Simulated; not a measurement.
**SiC: a changed input and its effect**

System: SiC (Fm-3m, 2 atoms in the cell).
Method of the first run: DFT r2SCAN, scalar-relativistic, plane waves, PAW, no spin polarisation.

The structure was built on a prototype by a generator; it need not be a known phase. Text and figures count atoms from 1; the logs count them from 0 in places.

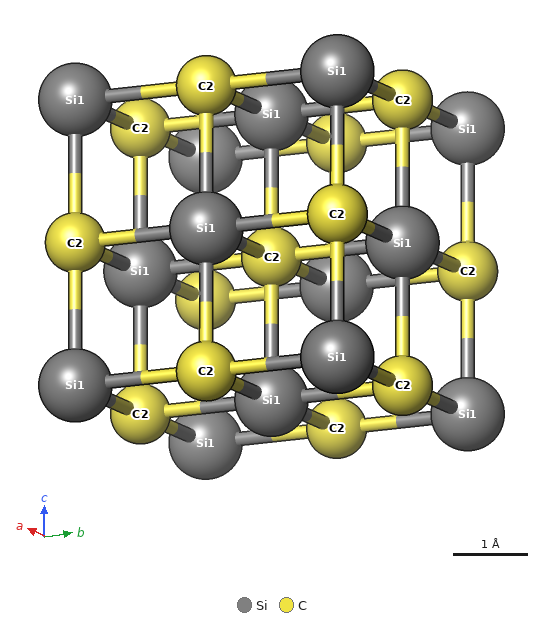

The structure (ball-and-stick view of the cell 4 times as large as that of the calculation, set on its symmetry axes, seen at an oblique angle; atoms are numbered from 1 in the order of the input).

### Input file, the first run
```yaml
crystal:
  lattice:
    - [0.0, 1.9928612106, 1.9928612106]
    - [1.9928612106, 0.0, 1.9928612106]
    - [1.9928612106, 1.9928612106, 0.0]
  atoms:
    - { symbol: Si, position: [0.0, 0.0, 0.0] }
    - { symbol: C, position: [0.5, 0.5, 0.5] }
basis:
  ecutwfc: 500
kpoints:
  mp_grid: { grid: [18, 18, 18] }
hamiltonian:
  xc: r2scan
scf:
  occupations: { method: gaussian, width: 0.1 }
output:
  forces: true
  stress: true
  eigenvalues: true
```

Launched with:
```bash
dft run input.yaml --threads 1 --pin off --max-ram 2560MiB --backend cpu --events-out ev --progress --plain --runs-dir out
```

Hardware: 1 thread of Arm Neoverse V1, 24 GiB of memory available, shared host.

### Output, shortened to warnings, some set-up lines, iterations and results (the first run)
```
Basis set: ecut = 500 eV, 411 PW (Γ), exchange–correlation on 96×96×96 points (64 copies of the dense FFT grid, shifted against one another)
Symmetry: 48 space group operations
k-points: 195 of 5832
Initial density: superposition of atomic densities (neutral atoms: chi_scale 0, normalization atom), corrected by the library's trained network
[...]
SCF iter   1: F=—  HF=-889.584021 eV  |F-HF|=—  |Δ(HF+E_count)|=         —  Δρ=1.74e-2  dr2=5.57e-2  dr2_τ=2.55e-1  ethr=1.77e-3  ⟨swp⟩=5.4  Hψ=12401  notcnv=0
SCF iter   2: F=—  HF=-889.671581 eV  |F-HF|=—  |Δ(HF+E_count)|=   8.76e-2  Δρ=6.35e-3  dr2=3.01e-3  dr2_τ=1.00e-3  ethr=6.97e-4  ⟨swp⟩=2.1  Hψ=4602  notcnv=0
SCF iter   3: F=—  HF=-889.672725 eV  |F-HF|=—  |Δ(HF+E_count)|=   1.14e-3  Δρ=2.73e-3  dr2=5.14e-4  dr2_τ=2.83e-5  ethr=3.76e-5  ⟨swp⟩=2.0  Hψ=2271  notcnv=0
SCF iter   4: F=—  HF=-889.672944 eV  |F-HF|=—  |Δ(HF+E_count)|=   2.19e-4  Δρ=2.45e-4  dr2=7.40e-6  dr2_τ=5.31e-7  ethr=6.43e-6  ⟨swp⟩=2.2  Hψ=2375  notcnv=0
SCF iter   5: F=—  HF=-889.672945 eV  |F-HF|=—  |Δ(HF+E_count)|=   7.33e-7  Δρ=6.56e-5  dr2=7.24e-7  dr2_τ=2.92e-8  ethr=9.25e-8  ⟨swp⟩=2.2  Hψ=2223  notcnv=0
SCF iter   6: F=-889.672945 eV  HF=-889.672945 eV  |F-HF|=8.65e-9  |Δ(HF+E_count)|=   2.92e-8  Δρ=1.17e-5  dr2=1.73e-8  dr2_τ=3.50e-10  ethr=1.25e-9  ⟨swp⟩=5.8  Hψ=8114  …
SCF 1 converged in 6 iterations: F = -889.672945 eV  dr2 = 1.73e-8
SCF converged after 6 iterations
Free energy (F): -889.672945 eV
Harris-Foulkes:  -889.672945 eV  (|F-HF|=8.65e-9)
Internal energy: -889.672130 eV  (E = F + TS)
E sigma→0 (E₀):  -889.672538 eV
Entropy (-TS):   -0.000815 eV (-0.407 meV/atom)
Fermi energy:    14.976788 eV
--- Per-component energies (eV) ---
  E_band       = 56.574839
  E_kinetic    = 143.055472
  E_local      = -49.322765  (includes V_loc(G=0)·N_el)
  E_nonlocal   = 48.312800
  E_hartree    = 19.795003
  E_xc         = -103.185793
  E_vxc        = -121.780186  (∫ρ·V_xc dr)
  E_paw        = -620.206194  (= ΣΔE_a)
  E_vpaw       = -9.182423  (= ΣTr[D̂ρ^β])
  E_aug_tail   = 0.000008  (compensation charges beyond the density's cutoff)
  E_vtau       = 5.902991  (kinetic-family band-sum trace: ∫τ·v_τ [+ j·A + Jᵃ·Aᵃ] dr)
  E_ewald      = -328.019453
  E_core_change = -0.101207  (= ΣΔE_core)
  E_smearing   = -0.000815  (= −TS)
  E_closure    = 0.000000  (closes the sum)
  Σ components = -889.672945   (vs F -889.672945, Δ=0.00e0)
--- Forces (eV/Å), atoms counted from 1 ---
  atom   1  Si    -0.00000000     0.00000000     0.00000000
  atom   2  C      0.00000000     0.00000000    -0.00000000
  max |Σ_I F_I| component: 1.68e-30 eV/Å
--- Stress (GPa, compression-positive) ---
        8.853912      -0.000000       0.000000
       -0.000000       8.853912      -0.000000
        0.000000      -0.000000       8.853912
  P = ⅓ Tr σ = 8.8539 GPa (88.539 kbar)
```

For the second run the input was changed thus:
```diff
-    - [0.0, 1.9928612106, 1.9928612106]
-    - [1.9928612106, 0.0, 1.9928612106]
-    - [1.9928612106, 1.9928612106, 0.0]
+    - [0.0, 2.11927105, 2.11927105]
+    - [2.11927105, 0.0, 2.11927105]
+    - [2.11927105, 2.11927105, 0.0]
-  mp_grid: { grid: [18, 18, 18] }
+  mp_grid: { grid: [8, 8, 8] }
```

Predict how the results change.

With the same functional and potentials, the second run lies 133.2 meV per atom higher (other lines of the input change too). The pressure goes from 8.85 to −27.20 GPa. The volume per atom goes from 7.91 to 9.52 Å³. The SCF takes 7 iterations against 6. The irreducible k-points go from 195 to 29. The plane waves at Γ go from 411 to 531.

### Output, shortened to warnings, some set-up lines, iterations and results (the second run)
```
Basis set: ecut = 500 eV, 531 PW (Γ), exchange–correlation on 96×96×96 points (64 copies of the dense FFT grid, shifted against one another)
Symmetry: 48 space group operations
k-points: 29 of 512
Initial density: superposition of atomic densities (neutral atoms: chi_scale 0, normalization atom), corrected by the library's trained network
[...]
SCF iter   1: F=—  HF=-889.343969 eV  |F-HF|=—  |Δ(HF+E_count)|=         —  Δρ=6.27e-3  dr2=5.13e-3  dr2_τ=1.17e-1  ethr=1.77e-3  ⟨swp⟩=5.3  Hψ=1819  notcnv=0
SCF iter   2: F=—  HF=-889.406621 eV  |F-HF|=—  |Δ(HF+E_count)|=   6.27e-2  Δρ=4.20e-3  dr2=2.30e-3  dr2_τ=4.66e-5  ethr=6.41e-5  ⟨swp⟩=2.0  Hψ=696  notcnv=0
SCF iter   3: F=—  HF=-889.407533 eV  |F-HF|=—  |Δ(HF+E_count)|=   9.12e-4  Δρ=4.09e-3  dr2=4.15e-3  dr2_τ=2.97e-4  ethr=2.87e-5  ⟨swp⟩=2.0  Hψ=350  notcnv=0
SCF iter   4: F=—  HF=-889.406691 eV  |F-HF|=—  |Δ(HF+E_count)|=   8.43e-4  Δρ=1.31e-3  dr2=4.26e-4  dr2_τ=1.56e-6  ethr=2.87e-5  ⟨swp⟩=2.2  Hψ=319  notcnv=0
SCF iter   5: F=—  HF=-889.406618 eV  |F-HF|=—  |Δ(HF+E_count)|=   7.25e-5  Δρ=2.29e-4  dr2=1.26e-5  dr2_τ=9.82e-8  ethr=5.33e-6  ⟨swp⟩=2.0  Hψ=320  notcnv=0
SCF iter   6: F=—  HF=-889.406615 eV  |F-HF|=—  |Δ(HF+E_count)|=   2.99e-6  Δρ=2.38e-5  dr2=1.29e-7  dr2_τ=1.47e-9  ethr=1.58e-7  ⟨swp⟩=2.2  Hψ=332  notcnv=0
SCF iter   7: F=-889.406615 eV  HF=-889.406615 eV  |F-HF|=9.65e-10  |Δ(HF+E_count)|=   8.27e-9  Δρ=3.23e-6  dr2=2.37e-9  dr2_τ=8.09e-11  ethr=1.25e-9  ⟨swp⟩=4.9  Hψ=1090  …
SCF 1 converged in 7 iterations: F = -889.406615 eV  dr2 = 2.37e-9
SCF converged after 7 iterations
Free energy (F): -889.406615 eV
Harris-Foulkes:  -889.406615 eV  (|F-HF|=9.65e-10)
Internal energy: -889.400825 eV  (E = F + TS)
E sigma→0 (E₀):  -889.403720 eV
Entropy (-TS):   -0.005790 eV (-2.895 meV/atom)
Fermi energy:    11.686739 eV
--- Per-component energies (eV) ---
  E_band       = 39.243301
  E_kinetic    = 131.281835
  E_local      = -61.147476  (includes V_loc(G=0)·N_el)
  E_nonlocal   = 47.553757
  E_hartree    = 20.328664
  E_xc         = -99.590429
  E_vxc        = -116.742926  (∫ρ·V_xc dr)
  E_paw        = -619.272160  (= ΣΔE_a)
  E_vpaw       = -8.077881  (= ΣTr[D̂ρ^β])
  E_aug_tail   = 0.000008  (compensation charges beyond the density's cutoff)
  E_vtau       = 5.718256  (kinetic-family band-sum trace: ∫τ·v_τ [+ j·A + Jᵃ·Aᵃ] dr)
  E_ewald      = -308.453817
  E_core_change = -0.101207  (= ΣΔE_core)
  E_smearing   = -0.005790  (= −TS)
  E_closure    = 0.000000  (closes the sum)
  Σ components = -889.406615   (vs F -889.406615, Δ=0.00e0)
--- Forces (eV/Å), atoms counted from 1 ---
  atom   1  Si    -0.00000000     0.00000000     0.00000000
  atom   2  C      0.00000000    -0.00000000     0.00000000
  max |Σ_I F_I| component: 4.57e-30 eV/Å
--- Stress (GPa, compression-positive) ---
      -27.200264      -0.000000       0.000000
        0.000000     -27.200264       0.000000
        0.000000       0.000000     -27.200264
  P = ⅓ Tr σ = -27.2003 GPa (-272.003 kbar)
```

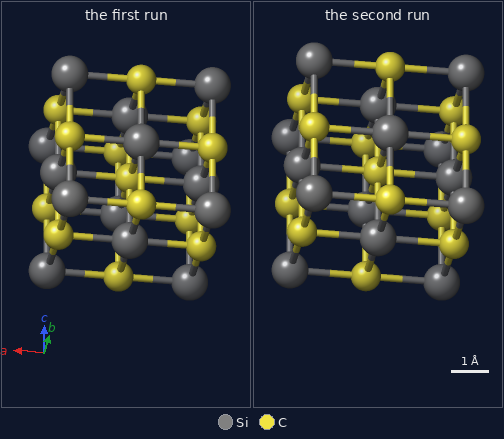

The two input geometries at one scale (ball-and-stick view of the cell 4 times as large as that of the calculation, set on its symmetry axes, seen at an oblique angle). No atom moves by more than 0.005 Å relative to the cell. Cell: a = b = c 3.986 → 4.239 Å (+6.3 %). Volume +20.3 %. Among the contacts that change: C–Si 1.993 → 2.119 Å.

### The two runs side by side

| quantity | the first run | the second run |
| --- | --- | --- |
| outcome | converged | converged |
| free energy per atom (eV) | −444.8365 | −444.7033 |
| energy per atom, smearing taken to zero (eV) | −444.8363 | −444.7019 |
| gap on the mesh (eV) | 0.00 | 0.00 |
| pressure (GPa) | 8.85 | −27.20 |
| volume per atom (Å³) | 7.91 | 9.52 |
| largest force (eV/Å) | 0.000 | 0.000 |
| SCF iterations | 6 | 7 |
| irreducible k-points | 195 | 29 |
| plane waves at Γ | 411 | 531 |
| wall time (shared host) | 4.9 s | 1.6 s |

For the first run: The cell is under a pressure of 8.9 GPa at this level, so it is not at its equilibrium volume. For the second run: The cell is under a tension of 27 GPa at this level, so it is not at its equilibrium volume.
